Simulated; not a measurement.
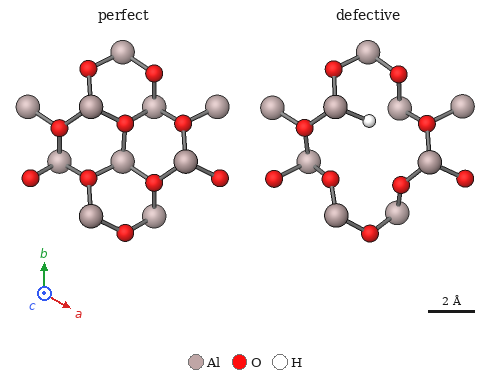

Left: perfect Al2O3. Right: the same region with a pair of point defects, after relaxing the atoms in a supercell of 120 sites. Style: ball-and-stick. Shown: the atoms within 4.6 Å of one point, in a slice 3.4 Å thick across the line of sight, along the c axis.

Level of theory: DFT, PBEsol, PAW, plane waves. Settings: plane-wave cutoff 420 eV; k-point mesh 1 × 1 × 1; mesh shifted by (0.25, 0.25, 0.25); collinear spin. Fermi-Dirac smearing of 0.01 eV. A uniform background neutralises the charged cell. The axes drawn are those of the host's conventional cell.

### What kind of defect was made?

An oxygen atom is replaced by hydrogen and an aluminium atom is taken out (a vacancy), the two sites 1.9 Å apart.

The charge state of the cell is −2.

### How does the lattice respond?

In the host the O atom has 4 Al at 1.86 to 1.98 Å; the H atom ends with 3 Al at 1.77 to 2.08 Å. Around the empty Al site the host had 6 O at 1.86 to 1.98 Å; after relaxation the nearest atoms are 5 O at 2.00 to 2.13 Å, 1 H at 2.01 Å. Of the host's atoms, an aluminium atom moves furthest from its site, by 0.22 Å. The H atom itself moves about 0.16 Å from where it was put, the exact value depending on how a shift of the host is counted. The cell ends without a net magnetic moment.

Limits of the set-up: the cell is charged, on a uniform background, and energies carry no finite-size correction.

The PBEsol relaxation behind this (119 atoms in its input) needed 8.4 s of wall time on one NVIDIA GB200 GPU, with 8 threads of Arm Neoverse V2. Launch command: `dft run in.yaml --threads 8 --pin off --max-ram 118750MiB --runs-dir r --events-out ev --progress --plain --backend cuda --devices 0, --max-vram 170GiB`. The machine was shared, and the program was a development build.
